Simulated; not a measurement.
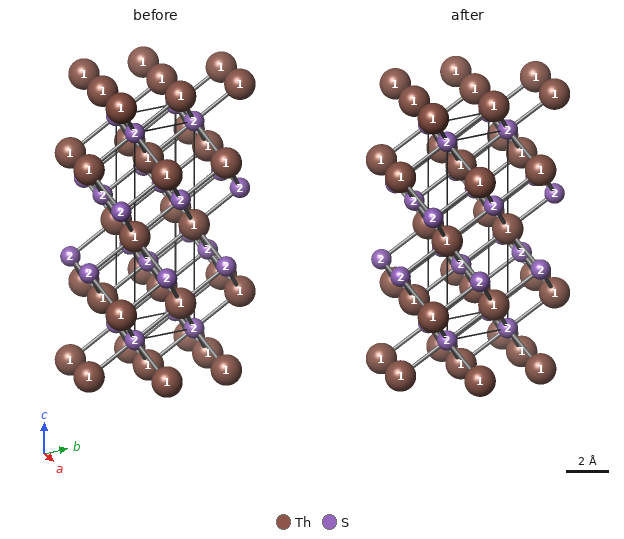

The structure of solid ThS (built on the CuPt type) before (left) and after (right) a relaxation, at one scale.

A ball-and-stick model of the conventional cell (3 times the calculation's cell), seen slightly off an axis. Lengths and directions refer to the drawn axes.

Method: DFT PBEsol, scalar-relativistic, plane waves, PAW.

The input:
```yaml
crystal:
  lattice:
    - [1.9570009645, 1.1298750336, 3.3975269484]
    - [-1.9570009645, 1.1298750336, 3.3975269484]
    - [0.0, -2.2597500673, 3.3975269484]
  atoms:
    - { symbol: Th, position: [0.5, 0.5, 0.5] }
    - { symbol: S, position: [0.0, 0.0, 0.0] }
basis:
  ecutwfc: 420
  ecutrho_ratio: 4
kpoints:
  mp_grid: { grid: [10, 10, 10] }
hamiltonian:
  xc: pbesol
scf:
  occupations: { method: gaussian, width: 0.05 }
output:
  forces: true
  stress: true
  eigenvalues: true
relax:
  f_tol: 0.01
  max_steps: 40
  cell: { stress_tol: 0.1, fix: [volume] }
```

Q: What changed between the two?

A: After 3 accepted moves (4 points after the start) the energy has fallen by 3.2 meV per atom. All forces vanish by symmetry, so only the cell relaxes. Pressure: 0.15 GPa at the start and 0.22 GPa at the end. At 1 point the geometry stayed and the basis and grid were re-selected for the new cell (energy shift of less than 0.05 meV per atom at most each time). No atom moves by more than 0.005 Å relative to the cell. The drawn cell changes at constant volume: a = b 3.914 → 3.996 Å (+2.1 %), c 10.193 → 9.779 Å (−4.1 %). Bond angles that change, for instance: S2–Th1–S2 87.6° → 90.0°, Th1–S2–Th1 87.6° → 90.0°, Th1–S2–Th1 92.4° → 90.0°. The space group (tolerance 0.01 Å) goes from R-3m (No. 166) to Fm-3m (No. 225).

The PBEsol fixed-volume relaxation behind this (2 atoms in its input) needed 20 s of wall time on 4 threads (processor not recorded). The program was a development build.
